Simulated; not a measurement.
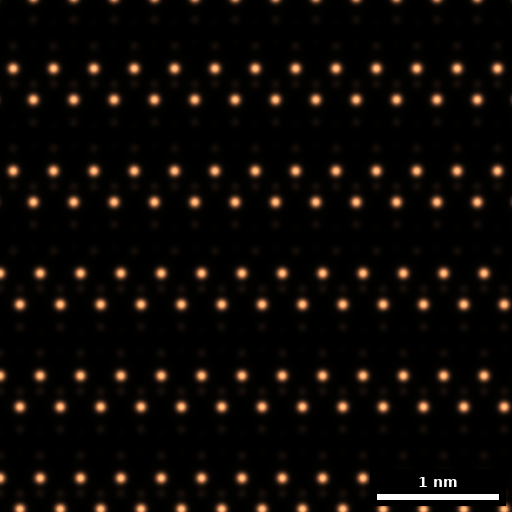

Z-contrast image of LiNbO2 (P4/nmm, No. 129) along [100]. The image is simulated as a sum over atoms of Z^1.7, blurred by a 0.65 Å probe (no channelling). The probe carries 15 % of its weight in a tail 2.5 times as wide.

One planar defect was built into the perfect crystal by geometry alone, without relaxation. Host structure: the end point of a relaxation with the program, DFT PBE, scalar-relativistic, plane waves, PAW; the starting structure was generated, so it need not be a known form of this composition.

**Where does the periodic pattern break, and how?**

A planar fault (a stacking fault or antiphase boundary) runs horizontally about 22 Å below the top edge. The part above it is shifted along the boundary by 1/3 of the 3.36 Å repeat of the rows (1.1 Å to the right, the same as 2.2 Å to the left); both parts keep the same orientation.

Time and hardware: the PBE cell relaxation behind this (8 atoms in its input) took 3.1 min of wall time on one thread of AMD EPYC (Zen 3), with a peak memory of 0.59 GiB. The host was shared, and the program was a development build.
